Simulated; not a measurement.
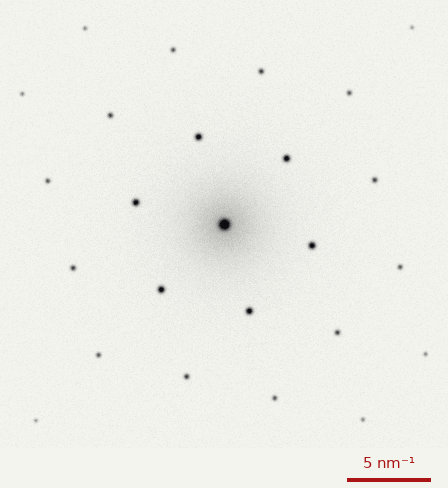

Kinematic zone-axis pattern, calculated for 120 keV electrons with B = 1 Å².

It belongs to Pd, space group Pm-3m (No. 221), a = 2.59 Å. Structure: the input geometry of an electronic-structure calculation (not necessarily at equilibrium); the starting structure was generated, so it need not be a known form of this composition.

Question: Determine the zone axis from the geometry of the pattern.

Answer: The spots form a hexagonal net with both shortest vectors at d = 1.83 Å, 60.0° apart. They index as -1 1 0 and -1 0 1, so the zone axis is [111] (or an equivalent direction of <111>).

The calculation behind this (2 atoms in its input) took 69 s (wall time) on one thread of Intel Xeon Platinum 8259CL (Skylake/Cascade Lake). The host was shared, and the program was a development build.
